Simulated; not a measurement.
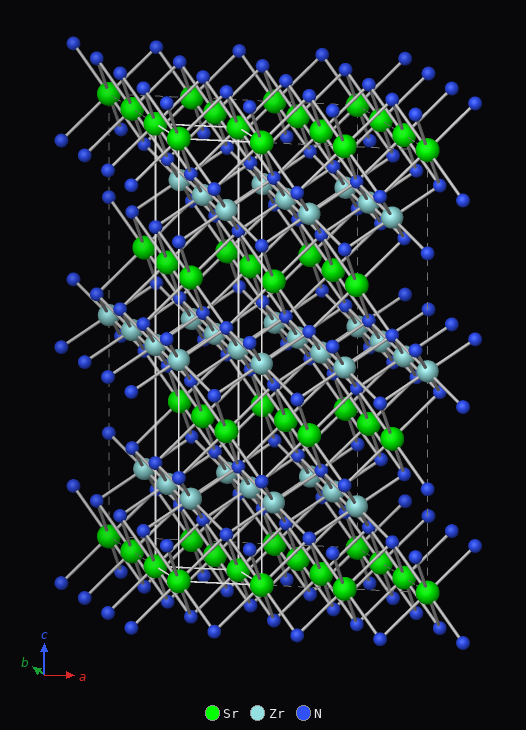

An orthographic ball-and-stick view of the structure, slightly off an axis. The structure is repeated 3×3×1 times; solid lines mark one conventional unit cell. Some neighbours outside the box are added.

SrZrN2, space group R-3m (No. 166), a = 3.37 Å, b = 3.37 Å, c = 17.75 Å, α = 90.00°, β = 90.00°, γ = 120.00°.

Computational set-up: unnamed code, G0W0 on r2SCAN, plane waves, PAW, 500 eV cutoff, k-points about 0.54 Å⁻¹ apart, no spin polarisation.

Question: Is the electronic structure metallic or gapped?

Answer: A semiconductor with a GW gap of 0.77 eV on the k-mesh; by the Kohn–Sham levels that the GW step starts from, with a gap of 0.60 eV, indirect; the smallest direct gap is 1.10 eV.

Provenance: a structure type filled with these elements by a generator (whether the compound takes this form wasn't checked). Earlier steps of the study may have refined or changed the cell and positions. It was run through an electronic-structure code as a DFT input.

Timing: the run behind this (4 atoms in its input) needed 1.7 min of wall time on 2 threads of Intel Xeon Platinum 8375C (Ice Lake), with a peak memory of 0.92 GiB. The host was shared, and the program was a development build.
